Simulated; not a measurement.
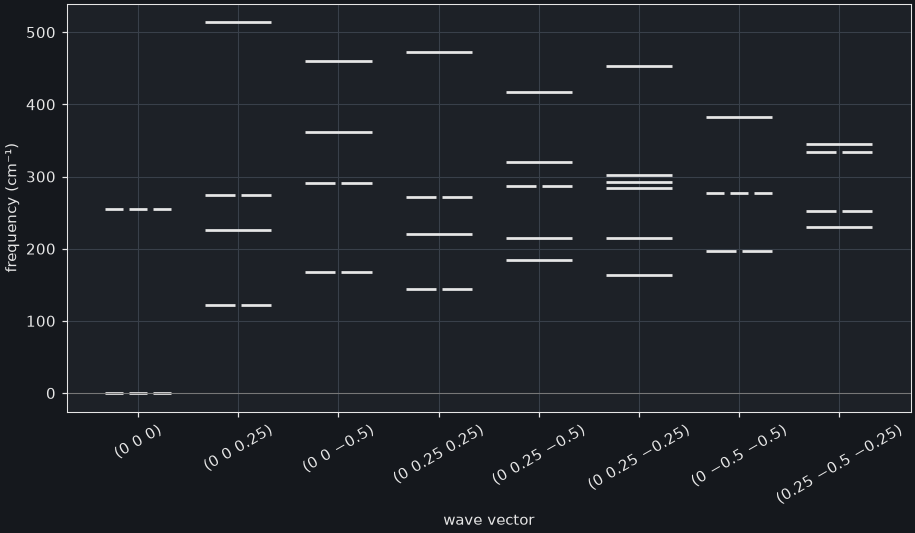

The plot gives the computed phonon frequencies at several wave vectors (in fractions of the reciprocal vectors of the given cell). Imaginary frequencies are drawn as negative.

Method: harmonic phonon frequencies at the irreducible points of a q mesh with atoms at rest in the given cell, q in fractions of the reciprocal cell vectors, no long-range term at q = 0, imaginary frequencies are negative, the first points where there are many; plane waves with PAW datasets. Level: PBE, no spin polarisation.

**For which of these solids was it computed?**
A. BN, P6_3mc (No. 186), 6.0 Å³/atom
B. Rb₂S, Fm-3m (No. 225), 40.1 Å³/atom
C. BaTe, P6_3/mmc (No. 194), 44.6 Å³/atom
D. CaO, Fm-3m (No. 225), 14.1 Å³/atom

D, CaO: modes from 0.0 to 513.8 cm⁻¹. The others give: BN, modes from 0.0 to 1210.3 cm⁻¹; Rb₂S, modes from 0.0 to 171.3 cm⁻¹; BaTe, modes from 0.0 to 118.4 cm⁻¹.

For BaTe, limits of the calculation: response not fully shown to be converged on the k mesh.

For CaO, limits of the calculation: a known weakness of the program can leave such a cell on a higher state.

Cost: 4 timed runs behind this (PBE phonon) took 1.7 to 7.5 min of wall time each, on one thread of Arm Neoverse V2 or Intel Xeon Platinum 8375C (Ice Lake). The hosts were shared, so the times are rough. The program was a development build.
